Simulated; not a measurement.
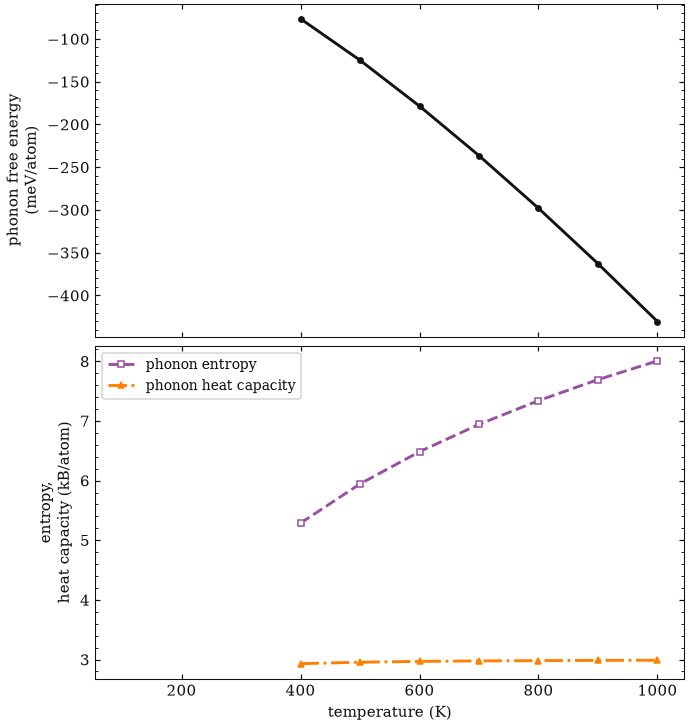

Plotted: phonon free energy, phonon entropy and phonon heat capacity against temperature for PaAs₂, space group P4/nmm (No. 129) (cell built by us, not taken from a database).

Starting cell:
```
CELL_PARAMETERS angstrom
3.97154 0.00000 0.00000
0.00000 3.97154 0.00000
0.00000 0.00000 8.01104
ATOMIC_POSITIONS crystal
Pa 0.50000 0.00000 0.28109
Pa 0.00000 0.50000 0.71891
As 0.50000 0.00000 0.64256
As 0.00000 0.50000 0.35744
As 0.00000 0.00000 0.00000
As 0.50000 0.50000 0.00000
```

Calculation: plane-wave density functional theory, PAW datasets, Gaussian smearing 0.15 eV: harmonic lattice thermodynamics at fixed volume from displacements in the supercell given; kB is Boltzmann's constant. Level: PBEsol, collinear spin, no spin-orbit coupling. The state reached is without moments.

PAW set soft_2; wave cutoff 420 eV; symmetry use detected; k mesh of unit cell 8×8×4; supercell (2, 2, 1).

The points at temperature 100 K, 200 K and 300 K are left out of the plot. What values does the calculation give there?

```tsv
temperature (K)	phonon free energy (meV/atom)	phonon entropy (kB/atom)	phonon heat capacity (kB/atom)
100	21	1.584	2.139
200	-1	3.308	2.738
300	-34	4.451	2.879
```

Limits of the calculation: a known weakness of the program can leave such a cell on a higher state; a metal or a gap under 0.1 eV, low and unstable modes depend on mesh and smearing.

Run time: a run of the PBEsol phonon calculation behind this took 11 min of wall time on 4 threads of Arm Neoverse V1, with a peak memory of 6.6 GiB. Command: `dft run input.yaml --threads 4 --pin off --max-ram 8192MiB --backend cpu --events-out ev --progress --plain --runs-dir out`. The host was shared, so the time is rough. The program was a development build.
